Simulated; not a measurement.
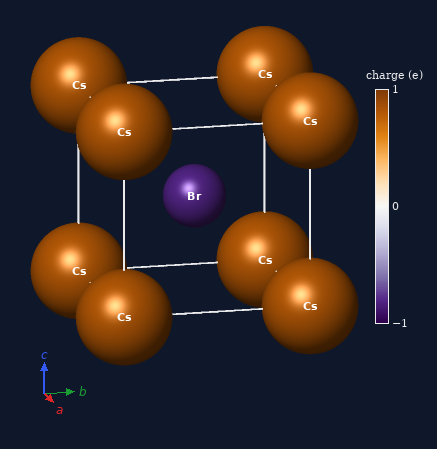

Spheres-only drawing of the structure, looking slightly off an axis. The edges of the simulation cell are marked. The atoms of this CsBr cell are coloured by their Bader charge.

Results below were computed with DFT, PAW plane waves, PBE; the settings were E_cut = 420 eV, k-point mesh 6×6×6, Fermi-Dirac smearing of 0.1 eV, no spin polarisation.

### Which element is the most positive, and which the most negative?

Most positive: Cs; most negative: Br. Charges: about Cs +0.8 e; Br -0.8 e.

The structure is a generated cell, made by putting these elements into a known structure type (the compound may or may not exist in this form); no relaxation was done. A calculation with the program used it as input.

The run behind this (2 atoms in its input) took 9.5 s on one thread (processor not recorded). The program was a development build.
